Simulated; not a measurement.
# SrO: what the fields show

The calculation's input:

```
crystal:
  lattice:
    - [1.7963443317, 1.0371198835, 6.2504139946]
    - [-1.7963443317, 1.0371198835, 6.2504139946]
    - [0.0, -2.0742397669, 6.2504139946]
  atoms:
    - { symbol: Sr, position: [0.1244731557, 0.1244731557, 0.1244731557] }
    - { symbol: Sr, position: [0.9552864318, 0.9552864318, 0.9552864318] }
    - { symbol: O, position: [0.5404846568, 0.5404846568, 0.5404846568] }
    - { symbol: O, position: [0.3716172475, 0.3716172475, 0.3716172475] }
basis:
  ecutwfc: 420
kpoints:
  mp_grid: { grid: [6, 6, 6] }
  band_path:
    path:
      - [[0.0, 0.0, 0.0], [-0.5, -0.5, -0.5], [-0.5, -0.18502144, -0.81497856]]
      - [[-0.18502144, 0.18502144, -0.5], [0.0, 0.0, -0.5], [0.0, 0.0, 0.0], [0.0, 0.34251072, -0.34251072]]
      - [[-0.34251072, 0.0, -0.65748928], [-0.5, 0.0, -0.5], [0.0, 0.0, 0.0]]
    npoints: 14
hamiltonian:
  xc: pbe
scf:
  occupations: { method: gaussian, width: 0.02 }
  n_extra_bands: 10
output:
  forces: true
  stress: true
  eigenvalues: true
  populations: true
  dos: { projected: true, de: 0.02, nscf_kmesh: { grid: [9, 9, 9] } }
  bader: true
  write_density: true
  write_potential: true
  elf: true
  volumetric_format: npy
```

Run with:

```sh
dft run input.yaml --threads 1 --pin off --max-ram 2560MiB --backend cpu --events-out ev --progress --plain --runs-dir out
```

Below, planes, directions and counts refer to the conventional cell (a = 3.59 Å, b = 3.59 Å, c = 18.75 Å, α = 90.00°, β = 90.00°, γ = 120.00°).

Space group R3m; a structure generated by program, which may or may not match a known phase.

Theory: DFT PBE, scalar-relativistic, plane waves, PAW.

In a PAW calculation such maps are meaningful between the atoms, not at the nuclei.

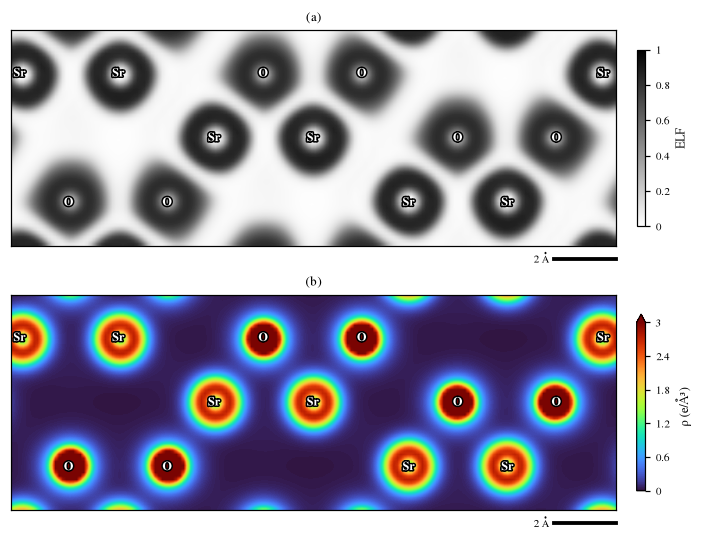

Figure 1. (a) ELF; (b) valence pseudo-density on the (110) plane of the conventional cell.

Question: Interpret the plot.

Answer: The plane passes through Sr and O nuclei. Sr–O (2.58 Å): ρ is about 0.23 e/Å³ halfway; the ELF is about 0.10 at the midpoint: a largely ionic contact. Sr–O (2.63 Å): ρ at the midpoint is about 0.21 e/Å³; the ELF is about 0.10 at the midpoint; a largely ionic contact. Between the atoms the lowest density in this plane is 0.02 e/Å³. The features right at Sr lie inside the PAW spheres, where the map follows smoothed inner orbitals and isn't to be read closely.

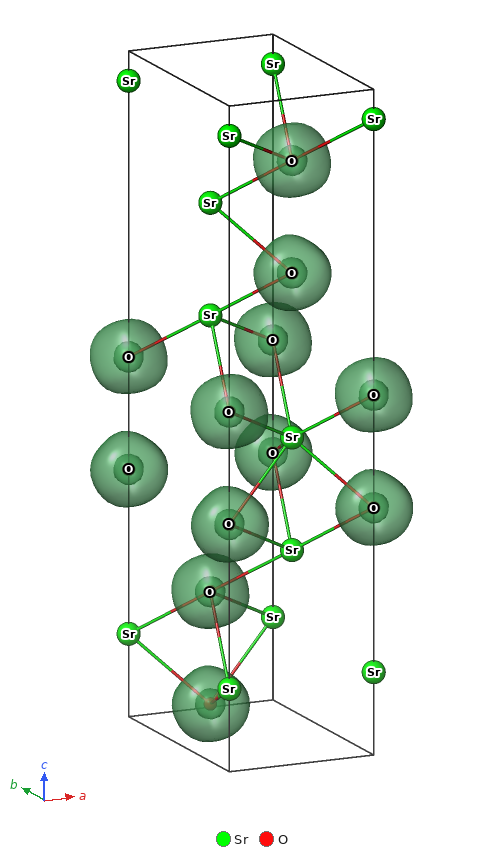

Figure 2. Isosurface of the ELF at 0.7 (green), seen at an oblique angle. Core shells and regions of very low density are left out. Sticks mark near contacts.

Question: Describe the localisation domains.

Answer: The ELF exceeds this value in six regions wrapped around O (the valence shell of each), counted in one cell of 12 atoms. Regions shared between cells count once.

Question: How much charge does the calculation move between the atoms?

Answer: Electrons move from Sr towards O. Bader charges: Sr +1.48 and O −1.48 e.

Question: Does the calculation make it a metal, or give it a gap?

Answer: It is gapped, with a Kohn–Sham gap of 3.3 eV at the computed k-points (the band edges may lie off the mesh, which would make the gap smaller).

Time and hardware: the PBE single point behind this (4 atoms in its input) took 38 s on one thread of Arm Neoverse V2, with a peak memory of 0.35 GiB. The host was shared with other jobs. The program was a development build.
